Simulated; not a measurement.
## What a change does: single-point calculation on Co

System: Co (1 atom in the cell).
Method of the first run: DFT PBE, scalar-relativistic, plane waves, PAW, spin-polarised.

The structure was made by a generator; it need not be a known phase. Text and figures count atoms from 1; the logs count them from 0 in places.

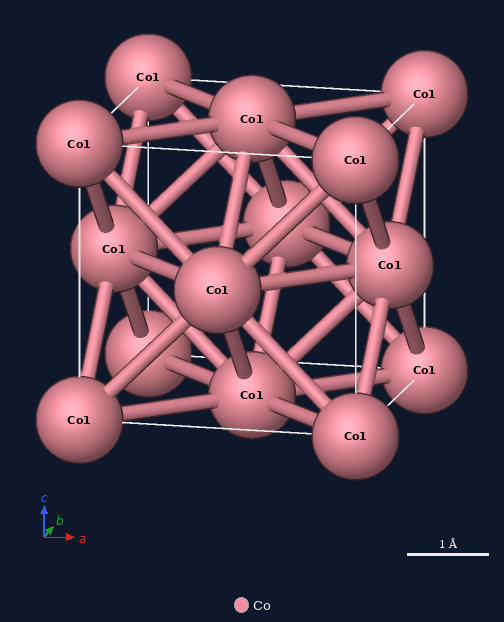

Fig. 1: The structure (ball-and-stick view of the cell 4 times as large as that of the calculation, set on its symmetry axes, seen slightly off an axis; atoms are numbered from 1 in the order of the input). Near neighbours in the crystal (not all of them lie inside the picture): Co has 12 Co at 2.49 Å.

**The input, the first run**
```yaml
crystal:
  lattice:
    - [0.0, 1.7635522945, 1.7635522945]
    - [1.7635522945, 0.0, 1.7635522945]
    - [1.7635522945, 1.7635522945, 0.0]
  atoms:
    - { symbol: Co, position: [0.0, 0.0, 0.0], spin: 1.97 }
basis:
  ecutwfc: 600
  ecutrho_ratio: 5
kpoints:
  mp_grid: { grid: [10, 10, 10] }
hamiltonian:
  xc: pbe
scf:
  occupations: { method: gaussian, width: 0.05 }
output:
  forces: true
  stress: true
  eigenvalues: true
  populations: true
magnetization:
  spin_polarized: true
```

Hardware: 4 threads of an Arm (aarch64) CPU, shared host.

**Output, shortened to warnings, some set-up lines, iterations and results (the first run)**
```
Basis set: ecut = 600 eV, 339 PW (Γ), exchange–correlation on 48×48×48 points (8 copies of the dense FFT grid, shifted against one another)
Symmetry: 48 space group operations
k-points: 47 of 1000
Initial density: superposition of atomic densities (chi_scale 0.1, normalization cell)
[...]
SCF iter   1: F=—  HF=-5125.896726 eV  |F-HF|=—  |Δ(HF+E_count)|=         —  Δρ=9.15e-2 (↑5.90e-2 ↓9.15e-2)  dr2=1.39e0  dr2_m=4.12e-2  M=1.747 μB ∫|m|=1.823 μB  β_m=0.30  …
SCF iter   2: F=—  HF=-5125.364539 eV  |F-HF|=—  |Δ(HF+E_count)|=   5.32e-1  Δρ=4.19e-2 (↑4.19e-2 ↓1.29e-2)  dr2=1.17e-1  dr2_m=3.64e-2  M=1.747 μB ∫|m|=1.836 μB  β_m=0.27  …
SCF iter   3: F=—  HF=-5125.627947 eV  |F-HF|=—  |Δ(HF+E_count)|=   2.63e-1  Δρ=2.15e-2 (↑2.15e-2 ↓1.12e-2)  dr2=1.08e-2  dr2_m=2.34e-2  M=1.746 μB ∫|m|=1.841 μB  β_m=0.60  …
SCF iter   4: F=—  HF=-5126.103116 eV  |F-HF|=—  |Δ(HF+E_count)|=   4.75e-1  Δρ=1.59e-2 (↑1.59e-2 ↓7.87e-3)  dr2=3.70e-2  dr2_m=2.18e-3  M=1.734 μB ∫|m|=1.861 μB  β_m=0.80  …
SCF iter   5: F=—  HF=-5126.146428 eV  |F-HF|=—  |Δ(HF+E_count)|=   4.33e-2  Δρ=2.01e-3 (↑2.01e-3 ↓6.01e-4)  dr2=3.47e-4  dr2_m=7.44e-5  M=1.732 μB ∫|m|=1.872 μB  β_m=0.71  …
SCF iter   6: F=—  HF=-5126.146275 eV  |F-HF|=—  |Δ(HF+E_count)|=   1.53e-4  Δρ=5.21e-4 (↑4.36e-4 ↓5.21e-4)  dr2=5.25e-5  dr2_m=4.24e-6  M=1.732 μB ∫|m|=1.872 μB  β_m=0.86  …
SCF iter   7: F=—  HF=-5126.146348 eV  |F-HF|=—  |Δ(HF+E_count)|=   7.34e-5  Δρ=9.33e-5 (↑4.69e-5 ↓9.33e-5)  dr2=4.42e-7  dr2_m=3.72e-7  M=1.733 μB ∫|m|=1.872 μB  β_m=0.88  …
SCF iter   8: F=—  HF=-5126.146350 eV  |F-HF|=—  |Δ(HF+E_count)|=   2.00e-6  Δρ=3.08e-5 (↑2.80e-5 ↓3.08e-5)  dr2=2.35e-7  dr2_m=5.22e-9  M=1.733 μB ∫|m|=1.872 μB  β_m=0.94  …
SCF iter   9: F=—  HF=-5126.146350 eV  |F-HF|=—  |Δ(HF+E_count)|=   8.01e-8  Δρ=4.96e-6 (↑4.92e-6 ↓4.96e-6)  dr2=5.27e-9  dr2_m=1.65e-10  M=1.733 μB ∫|m|=1.872 μB  β_m=0.97  …
SCF iter  10: F=-5126.146350 eV  HF=-5126.146350 eV  |F-HF|=7.09e-11  |Δ(HF+E_count)|=  5.00e-10  Δρ=5.86e-7 (↑5.86e-7 ↓5.40e-7)  dr2=9.12e-11  dr2_m=3.16e-12  M=1.733 μB …
SCF 1 converged in 10 iterations: F = -5126.146350 eV  dr2 = 9.12e-11
SCF converged after 10 iterations
Magnetization: 1.7328 μB (9.3664 up, 7.6336 down)
Absolute magnetization: 1.8722 μB (∫|ρ↑−ρ↓|, with the PAW one-centre terms)
Spin contamination: 0.0260 ħ² per cell (⟨S²⟩ above its minimum at these occupations)
Per-site moments (μB) at R_I (Å): [(1.796907147534449, 1.0287913237948874)]
Free energy (F): -5126.146350 eV
Harris-Foulkes:  -5126.146350 eV  (|F-HF|=7.09e-11)
Internal energy: -5126.144813 eV  (E = F + TS)
E sigma→0 (E₀):  -5126.145582 eV
Entropy (-TS):   -0.001537 eV (-1.537 meV/atom)
Fermi energy:    18.548640 eV
--- Per-component energies (eV) ---
  E_band       = -248.207583
  E_kinetic    = 453.218581
  E_local      = -2847.616082  (includes V_loc(G=0)·N_el)
  E_nonlocal   = 454.401131
  E_hartree    = 1192.838814
  E_xc         = -158.908793
  E_vxc        = -205.052383  (∫ρ·V_xc dr)
  E_paw        = -1515.325636  (= ΣΔE_a)
  E_vpaw       = -488.835811  (= ΣTr[D̂ρ^β])
  E_aug_tail   = 0.000003  (compensation charges beyond the density's cutoff)
  E_ewald      = -2704.752833
  E_smearing   = -0.001537  (= −TS)
  E_closure    = -0.000000  (closes the sum)
  Σ components = -5126.146350   (vs F -5126.146350, Δ=0.00e0)
--- Forces (eV/Å), atoms counted from 1 ---
  atom   1  Co    -0.00000000     0.00000000     0.00000000
  max |Σ_I F_I| component: 1.27e-31 eV/Å
--- Stress (GPa, compression-positive) ---
        0.008678       0.000000       0.000000
        0.000000       0.008678      -0.000000
        0.000000       0.000000       0.008678
  P = ⅓ Tr σ = 0.0087 GPa (0.087 kbar)
--- Löwdin populations: 1 site ---
  site symbol       q [e]    m [muB]
     0     Co     16.7728     1.7964
  spilling = 0.013364 (of n_electrons = 17.000000)
```

For the second run the input was changed thus:
```diff
-    - { symbol: Co, position: [0.0, 0.0, 0.0], spin: 1.97 }
+    - { symbol: Co, position: [0.0, 0.0, 0.0], spin: 1.5 }
-  xc: pbe
+  xc: hse06
```

Predict how the results change.

The total energies belong to different methods, so their difference says nothing on which is more stable or more accurate. The net moment of the cell goes from 1.73 to 1.83 μB. The pressure goes from 0.01 to 4.08 GPa. The functional changes from PBE to HSE06. The SCF takes 36 iterations against 10.

**Output, shortened to warnings, some set-up lines, iterations and results (the second run)**
```
Warning: output.stress: scf.convergence.dr2_threshold = 1e-7 eV (the SCF's general default) is looser than the 1e-10 eV advised for a printed stress (1e-10 eV for each atom of the cell: 1). What an SCF threshold leaves in a stress goes as its square root, and in the free energy as the threshold itself, and one threshold admits the most on a small cell: of the crystals measured, under no hybrid …
Warning: output.stress: scf.exx.energy_threshold = 1e-6 eV is looser than the 1e-8 eV advised for a stress under a hybrid functional (1e-8 eV for each atom of the cell: 1). Every SCF of the exchange loop can meet its threshold on dr2 while the loop round them stops early: no threshold on dr2 bounds what that leaves in the stress. Set scf.exx.energy_threshold to 1e-8 eV or tighter. The threshold …
Basis set: ecut = 600 eV, 339 PW (Γ), exchange–correlation on 48×48×48 points (8 copies of the dense FFT grid, shifted against one another)
Symmetry: 48 space group operations
k-points: 47 of 1000
Initial density: superposition of atomic densities (chi_scale 0.1, normalization cell)
[...]
SCF iter   1: F=—  HF=-5126.062486 eV  |F-HF|=—  |Δ(HF+E_count)|=         —  Δρ=7.54e-2 (↑3.06e-2 ↓7.54e-2)  dr2=1.15e-1  dr2_m=2.79e-1  M=1.573 μB ∫|m|=1.598 μB  β_m=1.00  …
SCF iter   2: F=—  HF=-5126.020419 eV  |F-HF|=—  |Δ(HF+E_count)|=   4.21e-2  Δρ=2.06e-2 (↑2.06e-2 ↓1.74e-2)  dr2=3.64e-3  dr2_m=3.47e-2  M=1.627 μB ∫|m|=1.709 μB  β_m=1.00  …
SCF iter   3: F=—  HF=-5126.046735 eV  |F-HF|=—  |Δ(HF+E_count)|=   2.63e-2  Δρ=8.39e-3 (↑3.95e-3 ↓8.39e-3)  dr2=2.47e-3  dr2_m=2.78e-3  M=1.639 μB ∫|m|=1.745 μB  β_m=1.00  …
SCF iter   4: F=—  HF=-5126.084663 eV  |F-HF|=—  |Δ(HF+E_count)|=   3.79e-2  Δρ=5.23e-3 (↑5.23e-3 ↓7.62e-4)  dr2=1.53e-3  dr2_m=7.27e-4  M=1.646 μB ∫|m|=1.765 μB  β_m=0.30  …
SCF iter   5: F=—  HF=-5126.112909 eV  |F-HF|=—  |Δ(HF+E_count)|=   2.82e-2  Δρ=5.64e-3 (↑5.64e-3 ↓4.16e-3)  dr2=1.48e-4  dr2_m=2.38e-3  M=1.662 μB ∫|m|=1.785 μB  β_m=0.64  …
[... 30 lines ...]
SCF 3 converged in 7 iterations: F = -5124.229934 eV  dr2 = 2.38e-9
SCF iter   1: F=—  HF=-5124.229935 eV  |F-HF|=—  |Δ(HF+E_count)|=         —  Δρ=8.10e-6 (↑6.58e-6 ↓8.10e-6)  dr2=1.04e-8  dr2_m=3.48e-9  M=1.830 μB ∫|m|=2.215 μB  β_m=0.30  …
SCF iter   2: F=—  HF=-5124.229935 eV  |F-HF|=—  |Δ(HF+E_count)|=   3.58e-8  Δρ=9.73e-6 (↑6.10e-6 ↓9.73e-6)  dr2=3.98e-9  dr2_m=3.90e-9  M=1.830 μB ∫|m|=2.215 μB  β_m=0.49  …
SCF iter   3: F=-5124.229935 eV  HF=-5124.229935 eV  |F-HF|=1.01e-9  |Δ(HF+E_count)|=   8.49e-9  Δρ=6.49e-6 (↑2.15e-6 ↓6.49e-6)  dr2=9.74e-10  dr2_m=1.20e-9  M=1.830 μB …
SCF 4 converged in 3 iterations: F = -5124.229935 eV  dr2 = 9.74e-10
  Residual-converged pass: ⟨swp⟩=2.3  Hψ=2082  notcnv=0  max |occ|·‖R‖ = 2.4e-6 eV (tolerance 2.4e-6 eV)  dr2=9.64e-10  dr2_m=1.22e-9  dr2_onsite=2.21e-9  max |Δocc| = 1.1e-12
hybrid outer 3: dexx = +5.292e-8 eV, tail = 8.93e-9 eV, Δε = 8.83e-4 eV (about 2.48e-4 eV left of the loop's levels), ΔF = 5.38e-30 eV/Å (tail 1.56e-30)
at 1 of the mixer's solves, all of them in the SCFs whose states led to this one, it left a direction of its history that read negative out of its fit and stepped the other way along it
this state was not tested for a lower state beside it, because the functional holds exact exchange (a hybrid, or Hartree-Fock), whose exchange loop this test does not read (fock_operator); the stability check (scf.self_checks: high) cannot read this state: a pseudopotential is PAW: the check reads …
hybrid SCF converged: 3 outer / 23 inner (+13 warm-up), last move |dexx| = 5.29e-8 eV, tail = 8.93e-9 eV
Magnetization: 1.8296 μB (9.4148 up, 7.5852 down)
Absolute magnetization: 2.2169 μB (∫|ρ↑−ρ↓|, with the PAW one-centre terms)
Spin contamination: 0.1150 ħ² per cell (⟨S²⟩ above its minimum at these occupations)
Per-site moments (μB) at R_I (Å): [(1.992640622160983, 1.0287913237948874)]
Free energy (F): -5124.229935 eV
Frozen-core exchange: fock
Harris-Foulkes:  -5124.229935 eV  (|F-HF|=1.01e-9)
Internal energy: -5124.228736 eV  (E = F + TS)
E sigma→0 (E₀):  -5124.229336 eV
Entropy (-TS):   -0.001198 eV (-1.198 meV/atom)
Fermi energy:    18.666784 eV
--- Per-component energies (eV) ---
  E_band       = -299.794431
  E_kinetic    = 453.868409
  E_local      = -2856.604214  (includes V_loc(G=0)·N_el)
  E_nonlocal   = 461.460992
  E_hartree    = 1199.907203
  E_xc         = -126.065309
  E_vxc        = -161.398987  (∫ρ·V_xc dr)
  E_exx        = -84.687006  (= α·E_x^exact, valence–valence)
  E_paw        = -1467.145675  (= ΣΔE_a)
  E_vpaw       = -427.562226  (= ΣTr[D̂ρ^β])
  E_aug_tail   = 0.000003  (compensation charges beyond the density's cutoff)
  E_ewald      = -2704.752833
  E_core_change = -0.210308  (= ΣΔE_core)
  E_smearing   = -0.001198  (= −TS)
  E_closure    = 0.000000  (closes the sum)
  Σ components = -5124.229935   (vs F -5124.229935, Δ=0.00e0)
--- Forces (eV/Å), atoms counted from 1 ---
  atom   1  Co     0.00000000    -0.00000000    -0.00000000
  max |Σ_I F_I| component: 5.26e-30 eV/Å
--- Stress (GPa, compression-positive) ---
        4.075613      -0.000000      -0.000000
       -0.000000       4.075613      -0.000000
       -0.000000      -0.000000       4.075613
  P = ⅓ Tr σ = 4.0756 GPa (40.756 kbar)
--- Löwdin populations: 1 site ---
  site symbol       q [e]    m [muB]
     0     Co     16.7440     1.9652
[...]
```

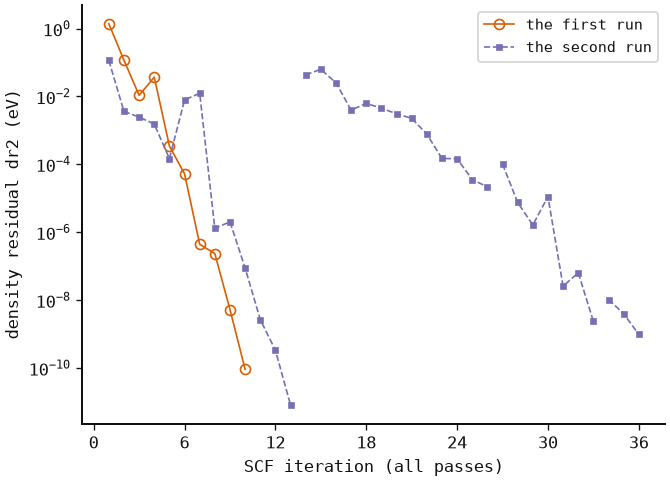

Fig. 2: Convergence of the two runs: density residual dr2 against the SCF iteration. A break in a curve parts two SCF passes. The first run takes 10 iterations in all, and the second run takes 36.

**The two runs side by side**

| quantity | the first run | the second run |
| --- | --- | --- |
| outcome | converged | converged |
| free energy per atom (eV) | −5126.1464 | −5124.2299 |
| energy per atom, smearing taken to zero (eV) | −5126.1456 | −5124.2293 |
| gap on the mesh (eV) | 0.00 | 0.00 |
| net moment of the cell (μB) | 1.73 | 1.83 |
| absolute moment of the cell (μB) | 1.87 | 2.22 |
| pressure (GPa) | 0.01 | 4.08 |
| largest force (eV/Å) | 0.000 | 0.000 |
| SCF iterations | 10 | 36 |
| irreducible k-points | 47 | 47 |
| plane waves at Γ | 339 | 339 |
| wall time (shared host) | 1.1 s | 43 s |

For the second run: Warnings: no lower state was ruled out; the exchange loop's threshold is looser than advised for the stress; the SCF threshold is looser than advised for the printed stress.
